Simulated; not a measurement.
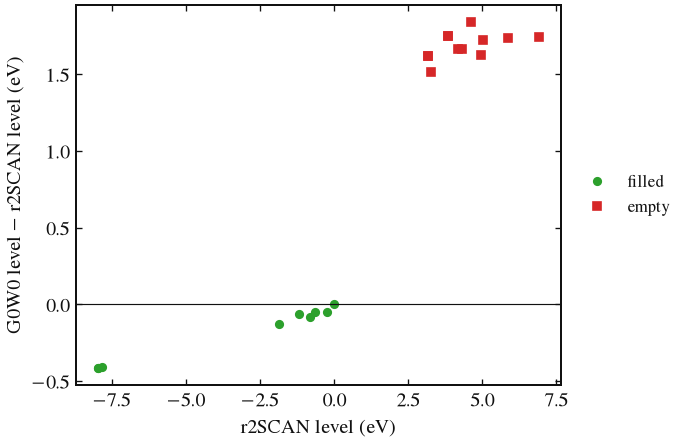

Change of each level from r2SCAN to G0W0 against its r2SCAN energy, both sets counted from their own valence top.

System: CsCl-type CsH, space group Pm-3m, 2 atoms in the cell, relaxed with r2SCAN; cubic a = 3.813 Å. Starting point: r2SCAN, built-in PAW set, no spin polarisation, no spin-orbit coupling, 4×4×4 k mesh, 500 eV cutoff, fixed occupations. Many-body step: G0W0 with empty bands 208, screening cutoff 140 eV and frequency treatment contour deformation.

What does G0W0 do to the gap?

Answer. Over the k points that were corrected, the smallest gap goes from 3.18 eV in r2SCAN (direct at R) to 4.77 eV in G0W0 (R to X), a change of +1.59 eV (+50 %).

What are the quasiparticle weights at the band edges?

Answer. The quasiparticle weight (renormalisation factor) lies between 0.74 and 0.83 for the top filled and first empty levels.

Is the correction a rigid shift of the empty levels?

Answer. Counted from the valence top, the lowest empty level moves by +1.62 eV at R, +1.52 eV at X and +1.75 eV at Γ; over the 6 points that were corrected the shifts run from +1.52 to +1.75 eV: a spread of 0.23 eV on a mean of 1.66 eV, so one scissor shift describes this level only roughly. The top filled level also moves against the valence top, by −0.13 eV at Γ.

| k point | r2SCAN direct gap (eV) | G0W0 direct gap (eV) |
| --- | --- | --- |
| R | 3.18 | 4.80 |
| X | 3.48 | 5.04 |
| Γ | 5.71 | 7.59 |

Spin-orbit coupling is left out, which matters for Cs. The k mesh is thin for GW. The PAW data sets were made with another functional. The usual form of CsH is rocksalt. Bands, cutoffs and mesh are finite, so these values aren't at the basis limit.

Run time: the run behind this (2 atoms in its input) took 18 s (wall time) on 2 threads of Arm Neoverse V2, with a peak memory of 0.51 GiB. The command was `dft run input.yaml --threads 2 --pin off --max-ram 3686MiB --backend cpu --events-out ev --progress --plain --runs-dir out`. The host was shared, so the time is rough. The program was a development build.
